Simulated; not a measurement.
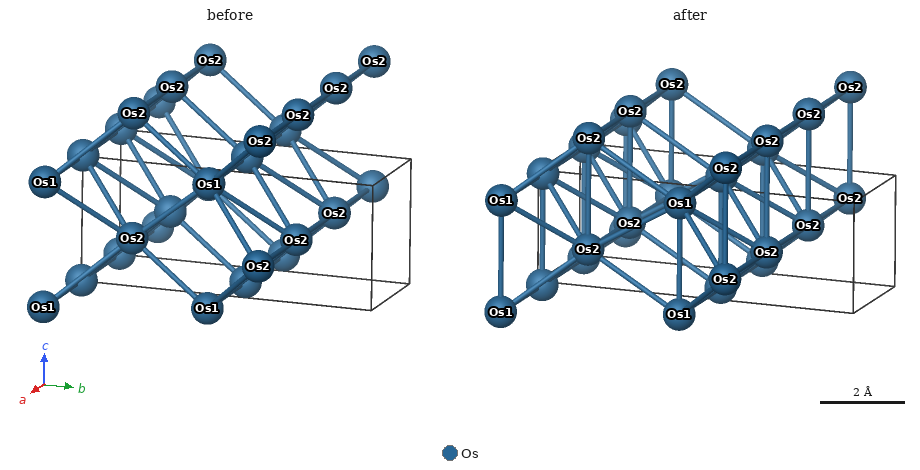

The structure of solid Os (built on the Ga_15 type) (coarse preliminary run) before (left) and after (right) a relaxation, at one scale.

Style: ball-and-stick. Shown: the conventional cell (2 times the calculation's cell), repeated 3 × 1 × 2 with one cell outlined, slightly off an axis. Lengths and directions refer to the drawn axes.

Case: Ga type (C2/c, No. 15).

The calculation used DFT PBE, scalar-relativistic, plane waves, PAW. Set-up: plane-wave cutoff 420 eV; k-point mesh 8 × 8 × 6; occupations gaussian; smearing width 0.1 eV; no spin polarisation; cell and atoms relaxed; force threshold 0.04 eV/Å; at most 70 steps.

What changed between the two?

Answer. The energy falls by 607 meV per atom in 6 accepted moves (7 points after the start). The largest force component goes from 1.9 to 0.0046 eV/Å. Pressure: 26.19 GPa at the start and 0.24 GPa at the end. At 1 point the geometry stayed and the basis and grid were re-selected for the new cell (energy shift of 1.5 meV per atom at most each time). The largest moves relative to the cell, 0.11 Å, are those of Os1 and Os2. Os1 goes along +b. The drawn cell changes as follows: a 2.550 → 2.778 Å (+8.9 %), b 7.424 → 8.074 Å (+8.8 %), c 3.072 → 2.746 Å (−10.6 %), β 92.0° → 90.0°; the volume changes by +6.0 %. Near-neighbour distances that change, for instance: Os1–Os1 3.072 → 2.746 Å, Os1–Os2 2.478 → 2.716 Å, Os1–Os1 (another image) 2.550 → 2.778 Å, Os1–Os2 (another image) 2.691 → 2.585 Å. The space group (tolerance 0.01 Å) goes from C2/c (No. 15) to Cmcm (No. 63). The run took roughly 23 core-seconds on a shared host.
